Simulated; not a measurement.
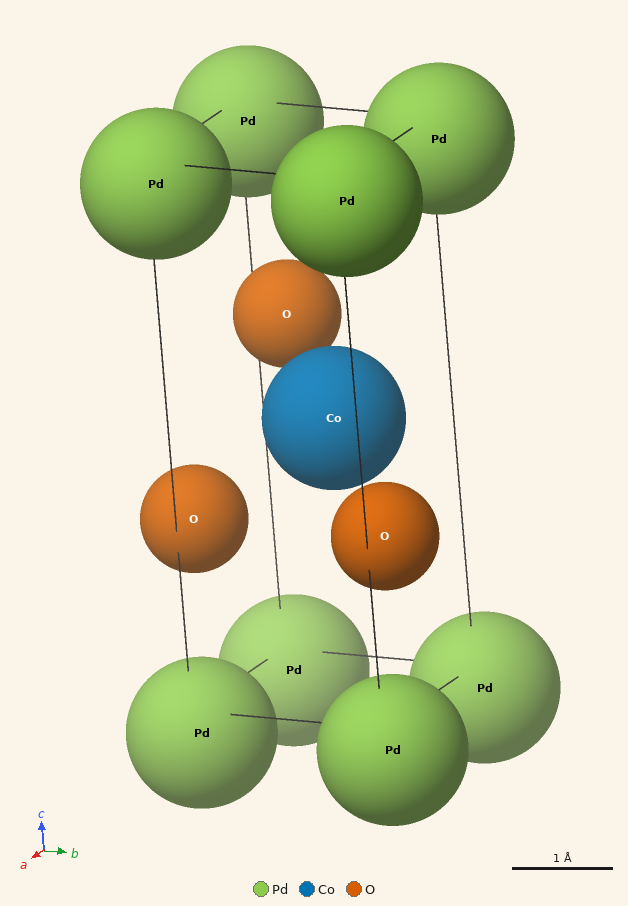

This spheres-only model is shown slightly off an axis. The cell (the run's own, in a reduced setting) is outlined; an atom on or near a face, edge or corner is repeated at each equivalent position.

```
CELL_PARAMETERS angstrom
2.89387 -0.01250 0.00039
1.43611 2.52984 -0.01327
1.44415 0.80654 5.95819
ATOMIC_POSITIONS crystal
Pd 0.94543 0.01610 0.95463
Co 0.42332 0.58430 0.48645
O 0.81142 0.00163 0.32854
O 0.12894 0.23297 0.63200
```

Electronic-structure method: DFT, PAW plane waves, r2SCAN+U. Parameters: plane waves up to 500 eV, k-points about 0.36 Å⁻¹ apart, Fermi-Dirac smearing of 0.03 eV, U_eff = 1.24 eV on Co d, U_eff = 2.73 eV on Pd d, collinear spins.

### What net charge does each kind of atom have (Bader)?

Co +1.52 e; Pd +0.43 e; O -0.97 e.

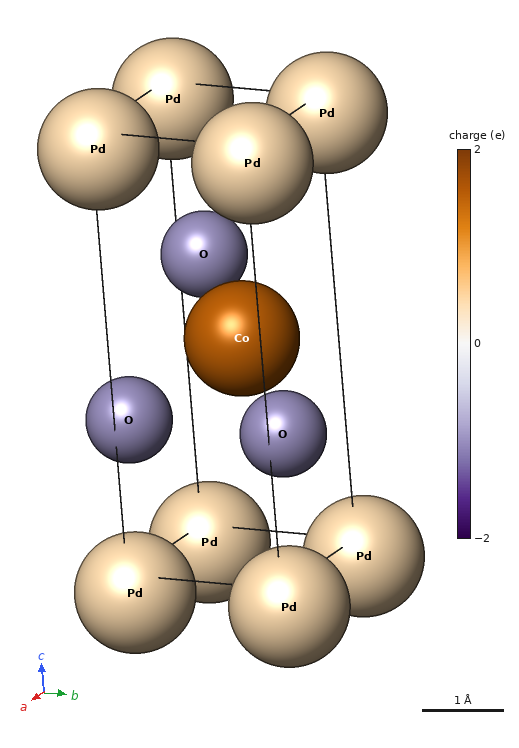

The atoms coloured by those charges.

The model is a known structure type with the cell strained and the atoms shaken on purpose; its atoms and cell weren't optimised. A calculation with the program used it as input.

Cost: the run behind this (4 atoms in its input) took 1.9 min on one thread (processor not recorded). The program was a development build.
